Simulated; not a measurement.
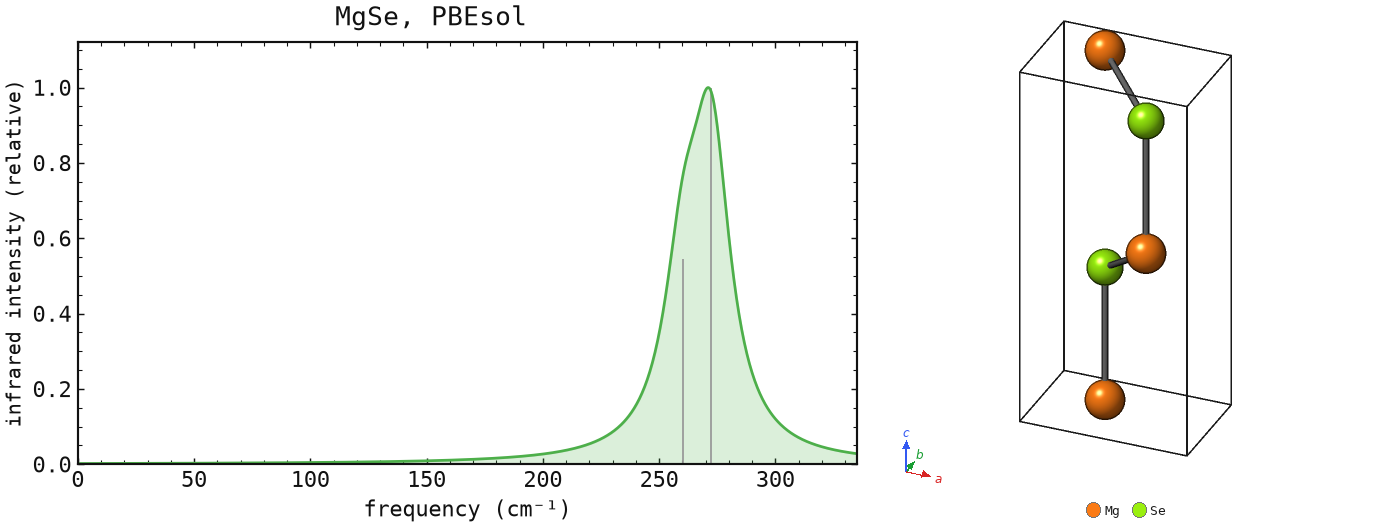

Figure. Infrared spectrum of the zone-centre phonons for MgSe, space group P6_3mc (No. 186) (cell built by us, not taken from a database). Lines are broadened by Lorentzians of 20 cm⁻¹ full width; the spectrum is scaled to its strongest line. These are zero-field (TO) frequencies; inactive modes don't show. The conventional cell is drawn beside the plot.

The strongest infrared line is at 272.4 cm⁻¹, followed by 260.3 (55 % of it).

Method: perturbation theory at the zone centre of a relaxed insulator, optical modes (intensities summed over a level), dielectric tensors and Born charges, a negative frequency is imaginary, spin-unpolarised plane waves. Level: PBEsol.

| setting | value |
| --- | --- |
| periodic directions | 3 |
| potentials | PAW |
| wave cutoff | 420 eV |
| k mesh | 6×6×4 |

Structure:
```yaml
crystal:
  lattice:
    - [4.21860, 0.00000, 0.00000]
    - [-2.10930, 3.65341, 0.00000]
    - [0.00000, 0.00000, 6.78639]
  atoms:
    - { symbol: Mg, position: [0.33333, 0.66667, 0.99776] }
    - { symbol: Mg, position: [0.66667, 0.33333, 0.49776] }
    - { symbol: Se, position: [0.33333, 0.66667, 0.37724] }
    - { symbol: Se, position: [0.66667, 0.33333, 0.87724] }
```

Limits of the calculation: response not fully shown to be converged on the k mesh.

Run time: the PBEsol phonon run behind this took 3.9 min of wall time on 2 threads of Arm Neoverse N1, with a peak memory of 1.1 GiB. Command: `dft run input.yaml --threads 2 --pin off --max-ram 2211MiB --backend cpu --events-out ev --progress --plain --runs-dir out`. The host was shared with other jobs. The program was a development build.
